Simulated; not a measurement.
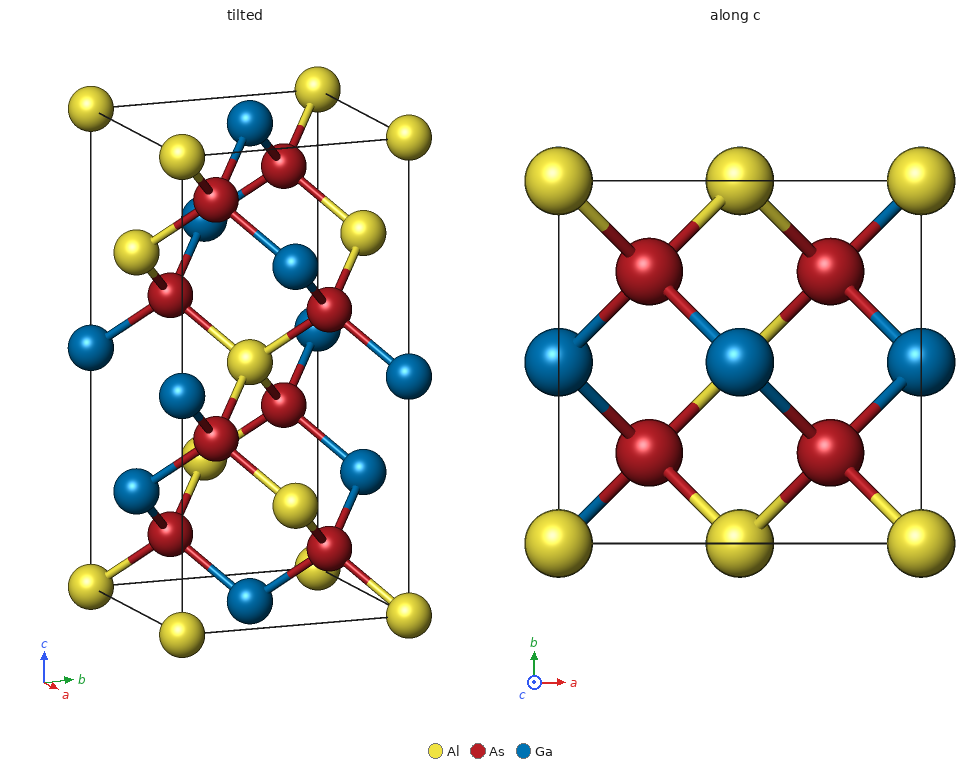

Structure drawing (ball-and-stick), viewed slightly off an axis and along the c axis. The conventional unit cell is drawn as a box.

AlGaAs₂, space group I-42d (No. 122), a = 5.67 Å, b = 5.67 Å, c = 11.35 Å, α = 90.00°, β = 90.00°, γ = 90.00°.

The calculation used difference of finished runs, DFT, r2SCAN, plane waves, PAW, with plane waves to 500 eV.

> Metal or not?

A semiconductor at this level, with a gap of 1.80 eV.

The model was built from a structure type filled with these elements by a generator (whether the compound takes this form wasn't checked). Earlier steps of the study, as a rule a relaxation of our own, may have changed the cell and positions, so they can lie some per cent off the listed ones. An electronic-structure calculation with the program was run on it.
